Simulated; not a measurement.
## Band-structure calculation, with input and output: HfSiO4

The run: band-structure calculation of HfSiO4 (I-4, 6 atoms in the cell). Method and program: DFT PBE, scalar-relativistic, plane waves, PAW, no spin polarisation.

The structure was made by a generator, so it may or may not be a known phase. Figures and captions count atoms from 1; the log counts them from 0 in places.

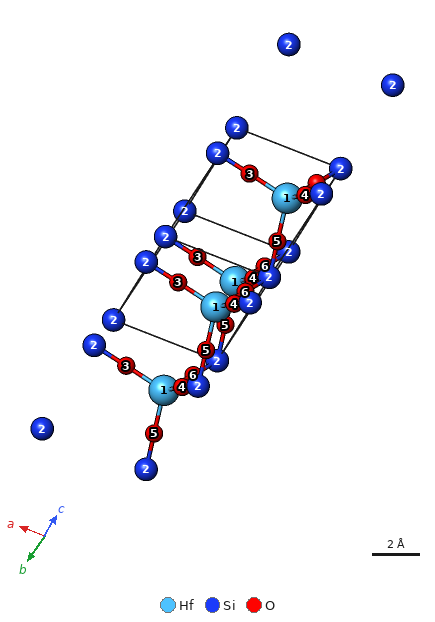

**Figure 1.** The input geometry (ball-and-stick view of the cell of the calculation, repeated 1 × 2 × 2, seen at an oblique angle; atoms are numbered from 1 in the order of the input). An atom can appear more than once, as a periodic image. Near neighbours in the periodic cell (some may lie outside the picture): Hf has 4 O at 1.94 Å; Si has 4 O at 1.63 Å; O has 1 Hf at 1.94 Å and 1 Si at 1.63 Å.

## The input
```yaml
crystal:
  lattice:
    - [-2.9162106855, 2.9162106855, 4.1318118613]
    - [2.9162106855, -2.9162106855, 4.1318118613]
    - [2.9162106855, 2.9162106855, -4.1318118613]
  atoms:
    - { symbol: Hf, position: [0.25, 0.75, 0.5] }
    - { symbol: Si, position: [0.0, 0.0, 0.0] }
    - { symbol: O, position: [0.6575242817, 0.8785782444, 0.7643296439] }
    - { symbol: O, position: [0.1214217556, 0.8857513996, 0.7789460374] }
    - { symbol: O, position: [0.1142486004, 0.8931946378, 0.2356703561] }
    - { symbol: O, position: [0.1068053622, 0.3424757183, 0.2210539626] }
basis:
  ecutwfc: 420
kpoints:
  mp_grid: { grid: [6, 6, 6] }
  band_path:
    path:
      - [[0.0, 0.0, 0.0], [0.0, 0.0, 0.5], [0.25, 0.25, 0.25], [0.0, 0.5, 0.0], [0.0, 0.0, 0.0], [0.5, 0.5, -0.5], [0.37453652, 0.62546348, -0.37453652]]
      - [[-0.37453652, 0.37453652, 0.37453652], [0.0, 0.0, 0.0]]
      - [[0.0, 0.0, 0.5], [-0.24907304, 0.24907304, 0.5]]
      - [[0.5, 0.5, -0.24907304], [0.5, 0.5, -0.5]]
    npoints: 14
hamiltonian:
  xc: pbe
scf:
  occupations: { method: gaussian, width: 0.02 }
  n_extra_bands: 15
output:
  forces: true
  stress: true
  eigenvalues: true
  populations: true
  dos: { projected: true, de: 0.02, nscf_kmesh: { grid: [9, 9, 9] } }
  bader: true
  write_density: true
  write_potential: true
  elf: true
  volumetric_format: npy
```

Launched with:
```bash
dft run input.yaml --threads 1 --pin off --max-ram 2560MiB --backend cpu --events-out ev --progress --plain --runs-dir out
```

## Log
```
scf.n_extra_bands = 15 over 27 filled bands (N_el = 54.0): the run solves 42 bands
Engine: dft, x86_64-unknown-linux-gnu
Pseudopotentials: kind: paw
Pseudopotential: Hf, paw, valence charge 26, recommended cutoff 420 eV (normal), Hf.paw
Pseudopotential: Si, paw, valence charge 4, recommended cutoff 420 eV (normal), Si.paw
Pseudopotential: O, paw, valence charge 6, recommended cutoff 420 eV (normal), O.paw
Functional definition: PBE
  parameter kappa = 0.804
  parameter beta = 0.06672455060314922
  exchange = pbe_x(kappa = kappa, mu = beta*pi^2/3)
  correlation = pbe_c(beta = beta)
Crystal: 6 atoms, lattice volume = 140.552 Å³
Basis set: ecut = 420 eV, 2733 PW (Γ), exchange–correlation on 80×80×80 points (8 copies of the dense FFT grid, shifted against one another)
Bands: 42, of which v1, the nominal top of the filled ones, is band 27 counted from 1 (26 counted from 0)
Symmetry: 4 space group operations
Space group: I-4 (ITA 82), of the structure as read, at distance tolerance 5.2e-5 Å
k-points: 36 of 216 (time reversal used)
Non-local potential: Hf, projectors of the file, l = 0: 3, l = 1: 2, l = 2: 2, l = 3: 3
Non-local potential: Si, projectors of the file, l = 0: 2, l = 1: 2, l = 2: 2
Non-local potential: O, projectors of the file, l = 0: 2, l = 1: 2, l = 2: 1
PAW form: soft (Blöchl's): semilocal exchange-correlation on the pseudo side does not see the compensation charge
PAW one-centre angular grid: Hf, 590 points (default); XC on 64 Gauss nodes
PAW one-centre angular grid: Si, 110 points (default); XC on 64 Gauss nodes
PAW one-centre angular grid: O, 110 points (default); XC on 64 Gauss nodes
Initial density: superposition of atomic densities (neutral atoms: chi_scale 0, normalization atom), corrected by the library's trained network
Initial wavefunctions: pseudopotential atomic-orbital guess
Functional: x = pbe(κ = 0.804, μ = 0.2195149727645171), c = pbe(β = 0.06672455060314922)
SCF iter   1: F=—  HF=-18635.203999 eV  |F-HF|=—  |Δ(HF+E_count)|=         —  Δρ=1.71e-3  dr2=5.98e-3  ethr=1.77e-3  ⟨swp⟩=6.0  Hψ=6867  notcnv=0  defer=42
preconditioner: auto → Resta (q_TF=auto, 2.326 Å⁻¹)  ε∞=2.4  [insulator: Δε(μ)=4.740 eV  Ē_g=19.170 eV  σ=0.020 eV  W_gap=1.00  n_scr=26 (ndim 8)  ℏωp=22.6 eV  f_vac=0.437  D(μ)=0.00/eV (n_scr^D=0)  ε∞_Penn≈2.4  vacuum switching on, ρ_ref=2.7e-2 e/Å³]
SCF iter   2: F=—  HF=-18635.207200 eV  |F-HF|=—  |Δ(HF+E_count)|=   3.20e-3  Δρ=7.62e-4  dr2=4.68e-4  ethr=1.11e-5  ⟨swp⟩=2.4  Hψ=2598  notcnv=0  defer=274
SCF iter   3: F=—  HF=-18635.207816 eV  |F-HF|=—  |Δ(HF+E_count)|=   6.16e-4  Δρ=4.33e-4  dr2=1.20e-4  ethr=8.66e-7  ⟨swp⟩=2.2  Hψ=2476  notcnv=0  defer=274
SCF iter   4: F=—  HF=-18635.208140 eV  |F-HF|=—  |Δ(HF+E_count)|=   3.24e-4  Δρ=2.60e-4  dr2=8.13e-5  ethr=2.23e-7  ⟨swp⟩=2.0  Hψ=2476  notcnv=0  defer=274
SCF iter   5: F=—  HF=-18635.208337 eV  |F-HF|=—  |Δ(HF+E_count)|=   1.97e-4  Δρ=3.20e-5  dr2=1.61e-6  ethr=1.50e-7  ⟨swp⟩=2.0  Hψ=1958  notcnv=0  defer=274
SCF iter   6: F=—  HF=-18635.208337 eV  |F-HF|=—  |Δ(HF+E_count)|=   3.00e-8  Δρ=8.41e-6  dr2=6.33e-8  ethr=1.85e-10  ⟨swp⟩=13.5  Hψ=11244  notcnv=0
SCF iter   7: F=-18635.208337 eV  HF=-18635.208337 eV  |F-HF|=2.82e-8  |Δ(HF+E_count)|=   2.19e-8  Δρ=3.99e-6  dr2=1.57e-8  ethr=1.17e-10  ⟨swp⟩=9.9  Hψ=8760  notcnv=0
SCF 1 converged in 7 iterations: F = -18635.208337 eV  dr2 = 1.57e-8
  greatest PAW one-centre occupation: 0.999 electrons in one spin orbital (limit 2), on the Hf atom at site 0 (counted from 0), in its partial waves of l = 0
```

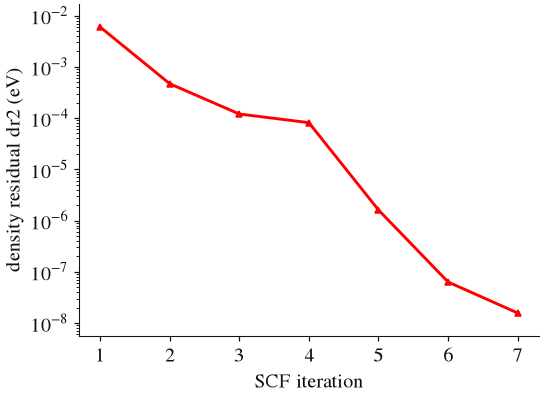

**Figure 2.** Convergence of the self-consistent field: density residual dr2 against the SCF iteration. The residual falls at every step.

```
NSCF: frozen V_eff on 130 k-points
NSCF: frozen V_eff on 105 k-points
WARN: The input density's exchange-correlation potential varies sharply where the density is thin. Do not read a vacuum level from v_tot or v_xc, or from such a field of the output density. On a cell that repeats whose density bears no net charge and no dipole along the vacuum's axis use v_es (v_loc + v_h of the components); under efield.dipole_correction with no amplitude use v_es + v_field, which holds any external_charges[].barrier, or the levels of the report's work_function block, which leave it out; under a non-zero efield.amplitude the vacuum is tilted and has no level; on a cell that repeats and bears such a dipole with no correction it is tilted too, and efield.dipole_correction with no amplitude gives each side of its ramp a level where efield: is served; in a cell that repeats whose density bears a net charge (total_charge, or a fill off its count) it is curved and has none; of a slab under crystal.periodic whose density bears no net charge use v_es, which has a level on each side, short of where the two are joined; of another it falls or rises all the way out and has none; of a slab beside external_charges read slab_vacuum_level instead, which it has where they leave it neutral. The grid or the basis barely resolves most such structure, and the values can differ between equally converged runs; as a rule a tighter scf.convergence.dr2_threshold does not remove it. Where the density itself ripples (under the LDA too) a higher basis.ecutwfc lessens it. The files hold the spikes' plane waves up to the density's cutoff. Files: v_tot and the like, and their columns of v_z.tsv (output.write_potential); v_xc and the like, and their columns of v_comp_z.tsv (output.write_potential_components); where files of the output density stand in their place, no point of their own thin density is over the threshold below, and this is of outcome.potential() and, of a run that writes arrays (npy), the arrays of these names. Measured: with its Gaussian average of σ = 0.25 Å subtracted twice, the exchange-correlation potential is over 0.1 eV at 1062 of the grid points where the equally averaged density (valence and model cores) is under 1e-3 e/Å³, and 3.65 eV at the most among them, at an averaged density of 4.8e-4 e/Å³. See output.write_potential in the manual, Limitations
SCF converged after 7 iterations
Free energy (F): -18635.208337 eV
Harris-Foulkes:  -18635.208337 eV  (|F-HF|=2.82e-8)
Internal energy: -18635.208337 eV  (E = F + TS)
E sigma→0 (E₀):  -18635.208337 eV
Fermi energy:    3.101208 eV
--- Per-component energies (eV) ---
  E_band       = -578.553950
  E_kinetic    = 1170.668311
  E_local      = -11979.364680  (includes V_loc(G=0)·N_el)
  E_nonlocal   = -1026.141948
  E_hartree    = 5335.228044
  E_xc         = -649.867157
  E_vxc        = -688.610269  (∫ρ·V_xc dr)
  E_paw        = -8075.648909  (= ΣΔE_a)
  E_vpaw       = 1274.437797  (= ΣTr[D̂ρ^β])
  E_aug_tail   = 0.010111  (compensation charges beyond the density's cutoff)
  E_ewald      = -3410.092108
  E_smearing   = -0.000000  (= −TS)
  E_closure    = -0.000000  (closes the sum)
  Σ components = -18635.208337   (vs F -18635.208337, Δ=0.00e0)
--- Forces (eV/Å), atoms counted from 1 ---
  atom   1  Hf     0.00000000    -0.00000000     0.00000000
  atom   2  Si     0.00000000    -0.00000000     0.00000000
  atom   3  O      0.00598249    -0.00822334    -0.00666833
  atom   4  O     -0.00822334    -0.00598249     0.00666833
  atom   5  O     -0.00598249     0.00822334    -0.00666833
  atom   6  O      0.00822334     0.00598249     0.00666833
  max |Σ_I F_I| component: 8.50e-17 eV/Å
--- Stress (GPa, compression-positive) ---
        0.040064       0.000001       0.000000
       -0.000001       0.040064       0.000000
        0.000000       0.000000      -0.004128
  P = ⅓ Tr σ = 0.0253 GPa (0.253 kbar)
--- Band table (eV; the first three rows and the last of 36) ---
  k-point 0: bands = ["-59.1010", "-28.0222", "-28.0222", "-28.0216", "-17.1131", "-15.5372", "-15.5372", "-15.5369", "-9.0656", "-8.9496", "-8.9496", "-8.9496", "-8.9483", "-8.9483", "-8.9478", "-5.5726", "-2.9940", "-2.9940", "-2.9920", "-1.5481", "-1.5455", "-1.2722", "-1.2722", "-1.2709", "0.7121", "0.7167", "0.7167", "5.4837", "7.1735", "7.1817", "8.3442", "8.3603", "8.3603", "11.3472", "11.3472", "11.3598", "11.5945", "11.9646", "12.1392", "12.1523", "12.1523", "14.1636"]
  k-point 1: bands = ["-59.1010", "-28.0229", "-28.0224", "-28.0218", "-17.0525", "-15.6197", "-15.5359", "-15.5345", "-9.0471", "-8.9505", "-8.9503", "-8.9501", "-8.9497", "-8.9487", "-8.9481", "-5.4920", "-3.1306", "-3.0786", "-3.0753", "-1.5185", "-1.4300", "-1.2609", "-1.1093", "-1.1086", "0.5089", "0.6362", "0.6392", "5.8519", "7.1004", "7.3396", "8.0202", "8.3003", "8.3139", "10.5474", "11.1200", "11.1242", "11.5994", "12.3611", "12.3935", "12.4636", "12.8958", "13.6137"]
  k-point 2: bands = ["-59.1010", "-28.0242", "-28.0226", "-28.0220", "-16.9064", "-15.8088", "-15.5327", "-15.5303", "-9.0079", "-8.9573", "-8.9519", "-8.9518", "-8.9505", "-8.9489", "-8.9483", "-5.3108", "-3.3956", "-3.2220", "-3.2192", "-1.5207", "-1.1984", "-1.0925", "-0.7624", "-0.7616", "0.0051", "0.4321", "0.4341", "6.7166", "7.0338", "7.5814", "7.6518", "8.2065", "8.2145", "9.9387", "10.7426", "10.8419", "10.8432", "11.7677", "12.9999", "13.0087", "13.6237", "14.7578"]
  k-point 35: bands = ["-59.1010", "-28.0242", "-28.0227", "-28.0227", "-16.8106", "-15.9258", "-15.5298", "-15.5298", "-8.9762", "-8.9729", "-8.9533", "-8.9533", "-8.9508", "-8.9483", "-8.9483", "-5.2030", "-3.5341", "-3.2865", "-3.2865", "-1.5342", "-1.1673", "-0.5979", "-0.5622", "-0.5433", "-0.5433", "0.2803", "0.2803", "6.8121", "7.1542", "7.8020", "8.1638", "8.1638", "8.2512", "8.9489", "10.1849", "10.7434", "10.7434", "11.6182", "13.5027", "13.5027", "14.2418", "14.3749"]
--- Löwdin populations: 6 sites ---
  site symbol       q [e]
     0     Hf     24.4135
     1     Si      2.2603
     2      O      6.7467
     3      O      6.7467
     4      O      6.7467
     5      O      6.7467
  spilling = 0.006284 (of n_electrons = 54.000000)
--- Bader charges: 6 sites ---
  site symbol  charge [e]  shift [e]
     0     Hf      2.6221     0.0088
     1     Si      3.2742     0.0110
     2      O     -1.4741     0.0006
     3      O     -1.4741     0.0006
     4      O     -1.4741     0.0006
     5      O     -1.4741     0.0006
  estimated error of the sums over rays = 4.0e-4 e
```

## File bader_charges.tsv
```
# site	symbol	x_ang	y_ang	z_ang	partial_charge_e	electrons	volume_ang3	relative_density_drop	shared_charge_e	partial_wave_shift_e
# quadrature_error_electrons = 4.0e-4
0	Hf	2.9162	0.0000	2.0659	2.62211	69.37789	13.67	-	2.62211	0.00877
1	Si	0.0000	0.0000	0.0000	3.27424	10.72576	3.06	-	3.27424	0.01104
2	O	2.8736	1.5843	3.1888	-1.47410	9.47410	20.70	-	-1.47410	0.00057
3	O	4.5005	0.0426	0.9430	-1.47409	9.47409	20.70	-	-1.47409	0.00057
4	O	2.9588	-1.5843	3.1888	-1.47408	9.47408	20.70	-	-1.47408	0.00057
5	O	1.3319	-0.0426	0.9430	-1.47409	9.47409	20.70	-	-1.47409	0.00057
```

## File populations.tsv
```
# site	symbol	l	j	q
# orbitals = lowdin
# n_electrons = 54.000000
# spilling = 0.006284
0	Hf	0_5S	-	1.976624
0	Hf	0_6S	-	0.347121
0	Hf	1_5P	-	5.967500
0	Hf	2_5D	-	2.130058
0	Hf	3_4F	-	13.992168
1	Si	0_3S	-	0.713966
1	Si	1_3P	-	1.546343
2	O	0_2S	-	1.649030
2	O	1_2P	-	5.097696
3	O	0_2S	-	1.649030
3	O	1_2P	-	5.097696
4	O	0_2S	-	1.649030
4	O	1_2P	-	5.097696
5	O	0_2S	-	1.649030
5	O	1_2P	-	5.097696
```

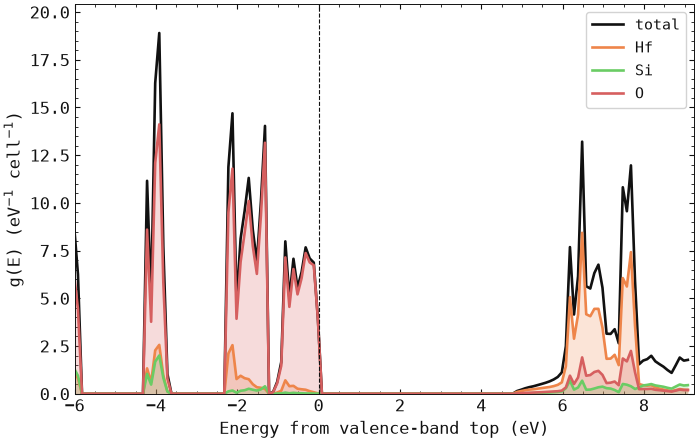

**Figure 3.** Density of states (projected on Löwdin-orthogonalised atomic shells), with energies from the valence-band top. There is a gap of 4.77 eV on the k-point mesh.

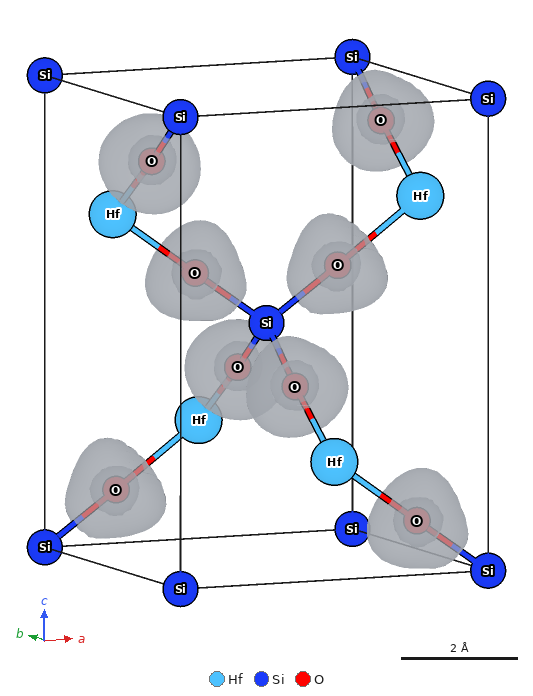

**Figure 4.** Isosurface of the electron localisation function at 0.75 (grey), seen slightly off an axis. Core shells and regions of very low density are left out. Sticks mark near contacts. The outline is the cell set on symmetry axes. Along the contacts the grid gives the following. Si–O (1.63 Å): the ELF peaks at about 0.85 between the atoms, which marks a shared but strongly polarised pair. Hf–O (1.94 Å): the ELF peaks at about 0.80 in the valence shell of O, 0.6 Å from its nucleus, and drops to about 0.20 between the two atoms. The plotted fields are those of the smooth pseudo-waves, so they aren't physical inside the PAW spheres.

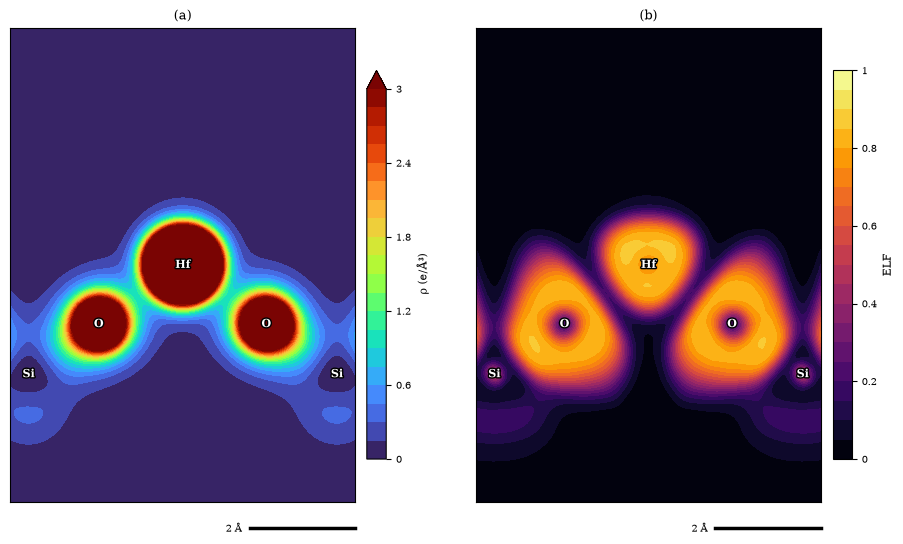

**Figure 5.** (a) valence pseudo-density; (b) ELF on the (010) plane of the conventional cell. The section cuts through Hf, Si and O sites. Hf–O (1.94 Å): ρ at the midpoint is about 1.1 e/Å³; the ELF peaks at about 0.80 in the valence shell of O, 0.6 Å from its nucleus, and drops to about 0.20 between the two atoms. The density dies away to nearly zero in the voids. The strong features right at Hf lie inside the PAW spheres (semicore, d or f shells) and say nothing about bonding.

## Results in brief

- outcome: converged
- space group (tolerance 0.01 Å): I-4 (82)
- electrons treated: 54
- free energy: −18635.2083 eV
- Fermi energy: 3.101 eV
- gap on the k-point mesh: 4.77 eV
- gap on the band path: 4.77 eV
- pressure: 0.03 GPa
- largest force (length of the vector): 0.012 eV/Å
- hardware: 1 thread of Intel Xeon @ 2.50GHz (Skylake/Cascade Lake), 189 GiB of memory available, shared host
- wall time: 5.3 min
- peak memory: 0.71 GiB

Warnings of the run: the exchange-correlation potential is rough where the density is thin. Spin–orbit coupling is left out, which matters for Hf.
